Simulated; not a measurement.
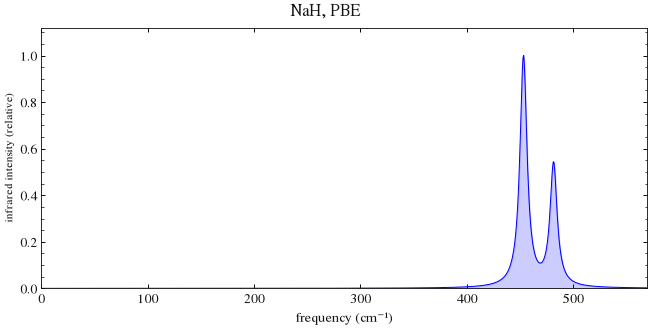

The picture above shows the infrared spectrum of the zone-centre phonons for NaH, space group P-6m2 (No. 187) (cell built by us, not taken from a database). Lines are broadened by Lorentzians of 8 cm⁻¹ full width; the spectrum is scaled to its strongest line. These are zero-field (TO) frequencies; inactive modes don't show.

The given structure:
```
Na H
1.0
     3.31033    0.00000    0.00000
    -1.65516    2.86683    0.00000
     0.00000    0.00000    3.02478
Na H
1 1
Direct
  0.33333 0.66667 0.50000
  0.66667 0.33333 0.00000
```

Calculation: infrared-active and silent optical phonons at the zone centre of an insulator with atoms at rest in the given cell, intensity summed over the level, zero macroscopic field, imaginary frequencies are negative; PAW. Level: PBE, no spin polarisation.

- wave cutoff: 420 eV
- k mesh: 12×12×10
- occupations: fixed
- pressure: 0 GPa

Q: Which are the strongest infrared lines?

A: The strongest infrared line is at 453.2 cm⁻¹, followed by 481.5 (53 % of it).

Run time: the PBE phonon run behind this took 69 s of wall time on one thread of Arm Neoverse V1, with a peak memory of 0.63 GiB. Launch command: `dft run input.yaml --threads 1 --pin off --max-ram 2560MiB --backend cpu --events-out ev --progress --plain --runs-dir out`. The host was shared with other jobs. The program was a development build.
